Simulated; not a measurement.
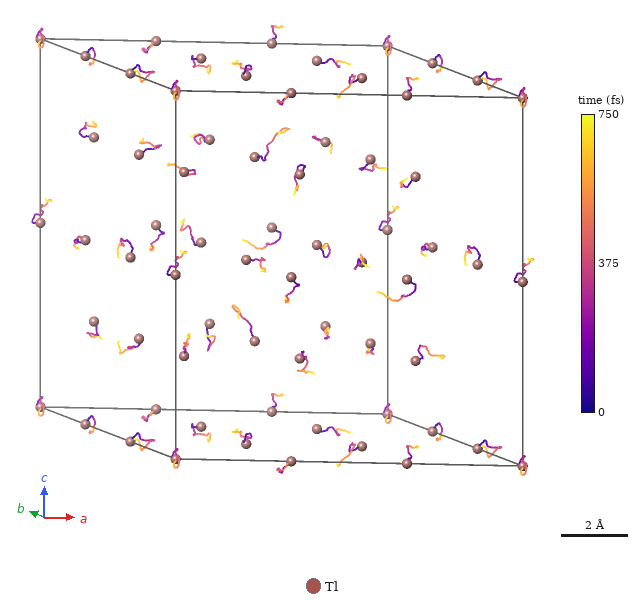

A Born-Oppenheimer molecular dynamics run of a 36-atom cell of Tl, 750 fs long. The cell was cut from the hcp crystal. Lines trace each atom's path, coloured by time; spheres stand at the starting positions. Seen slightly off an axis in the simulation cell.

Theory: DFT PBE, scalar-relativistic, plane waves, PAW. Run with plane-wave cutoff 420 eV; k-point mesh 1 × 1 × 1; Fermi-Dirac smearing 0.1 eV; low-accuracy preset; volume 1.1 times that of the reference cell; Langevin thermostat (NVT); set temperature 900 K; time step 3 fs; friction 0.02 per fs.

Q: What do the traces tell about the motion?

A: Root-mean-square distances from the starting positions over the second half, with the common drift of all atoms taken out: Tl 0.65 Å. The potential energy sinks well below that of the force-free first frame, so the starting arrangement isn't stable at these settings: the atoms shift into a lower-energy one. With so coarse a k-point mesh for this cell that can be an artefact of the sampling. Over the second half the temperature averages 919 K (spread ±103 K). The potential energy still changes at the end, so equilibrium isn't shown. The potential energy in the second half lies on average 64.7 meV per atom below the first frame.

Limits of the set-up: the k-point mesh may be coarse for a cell with partly filled bands; the program's low-accuracy preset was used.

The PBE dynamics run behind this (36 atoms in its input) took 26 min of wall time on 4 threads of Arm Neoverse V1, with a peak memory of 1.3 GiB. The command was `dft run input.yaml --threads 4 --pin off --max-ram 10240MiB --backend cpu --events-out ev --progress --plain --runs-dir out`. The host was shared, and the program was a development build.
